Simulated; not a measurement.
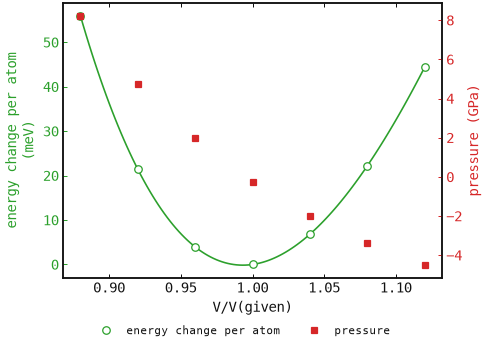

Plotted: energy change per atom and pressure against V/V(given) for Ge, space group Pm-3m (No. 221).

Starting cell:
```
CELL_PARAMETERS angstrom
2.79744 0.00000 0.00000
0.00000 2.79744 0.00000
0.00000 0.00000 2.79744
ATOMIC_POSITIONS crystal
Ge 0.00000 0.00000 0.00000
```

Method: plane-wave DFT, scalar-relativistic PAW made under PBE with cores redone for the functional, no dispersion; the given relaxed cell is scaled uniformly, energy at zero smearing counts from the unscaled cell, pressure at the given Fermi-Dirac smearing is positive in compression. Level: BLYP, no spin polarisation.

- wave cutoff: 420 eV
- smearing width: 0.1 eV
- k mesh: 18×18×18

V(given) is 21.89 Å³/atom.

How stiff is the solid, and where is its volume at rest?

A third-order Birch–Murnaghan fit gives V0 = 21.74 Å³/atom, B0 = 50.6 GPa and B′ = 4.7.

Read off the course of the pressure.

It falls from 8.22 GPa at V/V(given) 0.88 to −4.51 GPa at 1.12, and changes sign near 1.00.

Time and hardware: 7 timed runs behind this (BLYP equation of state) needed 1.7 to 2.5 s of wall time each (median 1.8 s), on 2 threads (processor not recorded). The program was a development build.
